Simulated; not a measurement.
This input was run:

```
crystal:
  lattice:
    - [3.934569, 0.003051, 0.000429]
    - [0.003051, 3.935431, 0.003809]
    - [0.001012, 0.008989, 9.247131]
  atoms:
    - { symbol: Tb, position: [0.9691, 0.023516, 0.99671] }
    - { symbol: O, position: [0.482472, 0.998228, 0.849789] }
    - { symbol: O, position: [0.032363, 0.525377, 0.846577] }
    - { symbol: O, position: [0.499141, 0.044841, 0.149223] }
    - { symbol: O, position: [0.981919, 0.47088, 0.155512] }
    - { symbol: Br, position: [0.00136, 0.982584, 0.496162] }
    - { symbol: Bi, position: [0.504955, 0.519102, 0.741323] }
    - { symbol: Bi, position: [0.514215, 0.495604, 0.276803] }
kpoints:
  mp_grid: { grid: [5, 5, 2], shift: [0.0, 0.0, 0.5] }
magnetization:
  spin_polarized: false
scf:
  occupations: { method: fermi_dirac }
  lower_state_search: "off"
  max_iter: 200
hamiltonian:
  pseudopotentials: { kind: paw }
  xc: pbe
basis:
  ecutwfc: 420
  fft_grid_basis: typed
output:
  forces: true
  stress: true
  eigenvalues: true
  bader: true
  populations: true
  elf: true
  write_potential: true
  volumetric_format: npy
  dos:
    e_range: [-12, 8]
    de: 0.05
    projected: { site_lists: { Bi: [Bi], Br: [Br], O: [O], Tb: [Tb] } }
checkpoint:
  read: saved_state
```

What Bader charges does it give?

The Bader charges are Tb +1.99 e, Bi +1.78 e, Br −0.69 e and O −1.21 e. Summed over the cell, Bi gives up most (3.6 e) and O takes most (4.8 e). Br has the largest basins, 33.5 Å³ on average, and O the smallest, 13.4 Å³.

The open f shell carries no moment in this run, so this isn't likely the ground state. The atoms aren't at rest in this cell (largest force 2.1 eV/Å), so the relaxed material can differ. Spin-orbit coupling is left out, which matters for Bi and Tb.

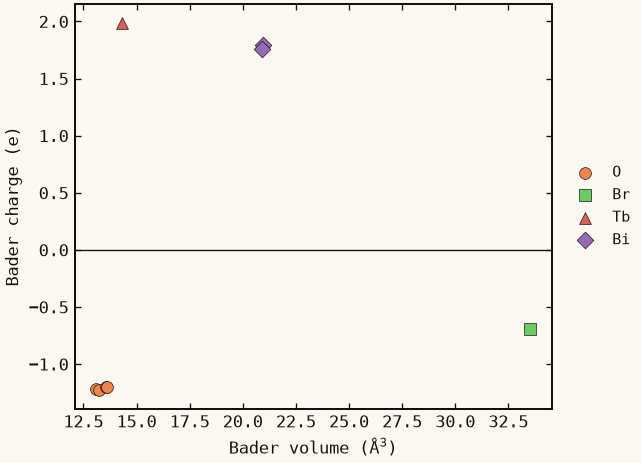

Bader charges of the atoms (positive: electrons lost), against the volumes of their basins.

Simulated data, not a measurement (program: the program).

Time and hardware: the run behind this (8 atoms in its input) took 1.9 min on one thread (processor not recorded). The program was a development build.
